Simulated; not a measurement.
# Calculations on ThSb

## 1. Relaxation

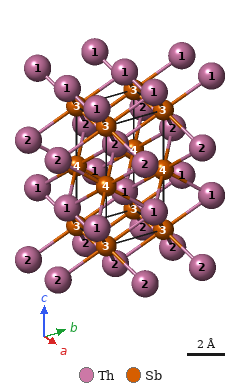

This is the input geometry for a relaxation of crystalline ThSb (built on the antiNiAs type) (coarse preliminary run). Style: ball-and-stick. Shown: the cell of the calculation, slightly off an axis.

Level of theory: DFT PBEsol, scalar-relativistic, plane waves, PAW.

The input:
```yaml
crystal:
  lattice:
    - [4.9094932526, 0.0, 0.0]
    - [-2.4547466263, 4.2517458764, 0.0]
    - [0.0, 0.0, 6.8426316568]
  atoms:
    - { symbol: Th, position: [0.3333333333, 0.6666666667, 0.25] }
    - { symbol: Th, position: [0.6666666667, 0.3333333333, 0.75] }
    - { symbol: Sb, position: [0.0, 0.0, 0.0] }
    - { symbol: Sb, position: [0.0, 0.0, 0.5] }
basis:
  ecutwfc: 420
  ecutrho_ratio: 4
kpoints:
  mp_grid: { grid: [4, 4, 4] }
hamiltonian:
  xc: pbesol
scf:
  occupations: { method: gaussian, width: 0.05 }
output:
  forces: true
  stress: true
  eigenvalues: true
relax:
  f_tol: 0.04
  max_steps: 40
  cell: { stress_tol: 0.4, fix: [volume] }
```

Q: Where does the relaxation end?

A: No atom moves by more than 0.005 Å relative to the cell. The drawn cell changes at constant volume: a = b 4.909 → 4.553 Å (−7.3 %), c 6.843 → 7.956 Å (+16.3 %). Among the contacts that change: Th1–Sb3 3.311 → 3.296 Å. Bond angles that change, for instance: Sb3–Th1–Sb4 62.2° → 74.2°, Sb3–Th1–Sb3 95.7° → 87.4°, Th1–Sb3–Th1 95.7° → 87.4°. The space group stays P6_3/mmc (No. 194). The energy falls by 0.601 eV per cell of the calculation in 4 accepted moves (6 points after the start). All forces vanish by symmetry, so only the cell relaxes. The pressure goes from −8.79 to −8.79 GPa. The SCF was repeated twice at an unchanged geometry on a basis and grid sized afresh for the cell, which shifted the energy by 10.6 meV per cell of the calculation at most.

The structure at the end:

```
CELL_PARAMETERS angstrom
4.55296 0.00000 0.00000
-2.27648 3.94298 0.00000
0.00000 0.00000 7.95625
ATOMIC_POSITIONS crystal
Th 0.33333 0.66667 0.25000
Th 0.66667 0.33333 0.75000
Sb 0.00000 0.00000 0.00000
Sb 0.00000 0.00000 0.50000
```

The end point in the same view:

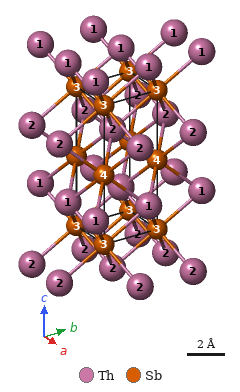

## 2. Relaxation

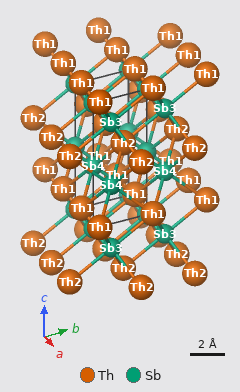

This is the input geometry for a relaxation of crystalline ThSb (built on the antiNiAs type) (coarse preliminary run). Style: ball-and-stick. Shown: the cell of the calculation, repeated 2 × 1 × 1 with one cell outlined, slightly off an axis.

Case: volume 32.227 Å^3/atom.

These are results of an electronic-structure code, DFT PBEsol, scalar-relativistic, plane waves, PAW, not measurements.

Input
```yaml
crystal:
  lattice:
    - [4.3999026967, 0.0, 0.0]
    - [-2.1999513483, 3.8104275095, 0.0]
    - [0.0, 0.0, 7.6887822806]
  atoms:
    - { symbol: Th, position: [0.3333333333, 0.6666666667, 0.25] }
    - { symbol: Th, position: [0.6666666667, 0.3333333333, 0.75] }
    - { symbol: Sb, position: [0.0, 0.0, 0.0] }
    - { symbol: Sb, position: [0.0, 0.0, 0.5] }
basis:
  ecutwfc: 420
  ecutrho_ratio: 4
kpoints:
  mp_grid: { grid: [4, 4, 4] }
hamiltonian:
  xc: pbesol
scf:
  occupations: { method: gaussian, width: 0.05 }
output:
  forces: true
  stress: true
  eigenvalues: true
relax:
  f_tol: 0.04
  max_steps: 40
  cell: { stress_tol: 0.4, fix: [volume] }
```

Where does the relaxation end?

The energy falls by 0.9 meV per atom in 1 accepted move (2 points after the start). All forces vanish by symmetry, so only the cell relaxes. Pressure: −2.89 GPa at the start and −2.99 GPa at the end. At 1 point the geometry stayed and the basis and grid were re-selected for the new cell (energy shift of less than 0.05 meV per atom at most each time). The atoms keep their places relative to the cell (all moves are under 0.005 Å). The drawn cell changes at constant volume: a = b 4.400 → 4.372 Å (−0.6 %), c 7.689 → 7.786 Å (+1.3 %). The space group stays P6_3/mmc (No. 194). The run took of the order of 7 core-seconds on a shared host.

The structure at the end:

```
Th Sb
1.0
     4.37230    0.00000    0.00000
    -2.18615    3.78652    0.00000
     0.00000    0.00000    7.78618
Th Sb
2 2
Direct
  0.33333 0.66667 0.25000
  0.66667 0.33333 0.75000
  0.00000 0.00000 0.00000
  0.00000 0.00000 0.50000
```

After the run, drawn alike:

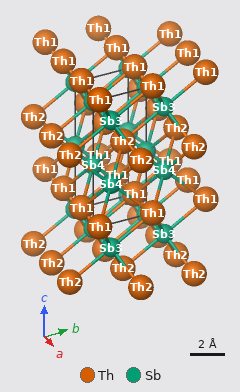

## 3. A change

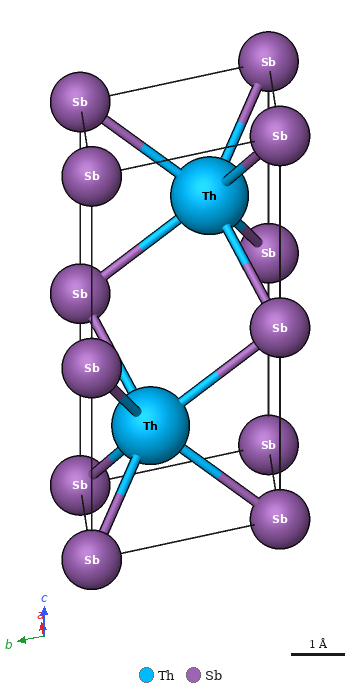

This is crystalline ThSb (built on the antiNiAs type). A ball-and-stick model of the cell of the calculation, seen from a free direction.

These are results of an electronic-structure code, DFT PBEsol, scalar-relativistic, plane waves, PAW, not measurements. (plane-wave cutoff 420 eV; k-point mesh 8 × 8 × 4; occupations gaussian; smearing width 0.05 eV; no spin polarisation)

The variant: The cell is strained by +1.0 % along [2 0 1], −1.0 % along [2 0 −1], none along the third axis (volume 0.0 %), the atoms keeping their fractional coordinates. No relaxation follows.

Input
```yaml
crystal:
  lattice:
    - [4.2915862843, 0.0, 0.0429158628]
    - [-2.1457931421, 3.7166227448, -0.0214579314]
    - [0.0777269505, 0.0, 7.7726950531]
  atoms:
    - { symbol: Th, position: [0.3333333333, 0.6666666667, 0.25] }
    - { symbol: Th, position: [0.6666666667, 0.3333333333, 0.75] }
    - { symbol: Sb, position: [0.0, 0.0, 0.0] }
    - { symbol: Sb, position: [0.0, 0.0, 0.5] }
basis:
  ecutwfc: 420
  ecutrho_ratio: 4
kpoints:
  mp_grid: { grid: [8, 8, 4] }
hamiltonian:
  xc: pbesol
scf:
  occupations: { method: gaussian, width: 0.05 }
output:
  forces: true
  stress: true
  eigenvalues: true
```

> Predict the response.

Some distances before and after: Sb–Th 3.149 → 3.122 to 3.175 Å. The space group (tolerance 0.01 Å) goes from P6_3/mmc (No. 194) to C2/c (No. 15). It costs 2.5 meV per atom. Pressure: −0.1 GPa before, 0.0 GPa after. The principal stresses (compression positive) are 1.2 GPa along [2 0 −1], −1.3 GPa along [2 0 1], none along the third axis. The largest forces, 0.011 eV/Å, act on Th1 and Th2.
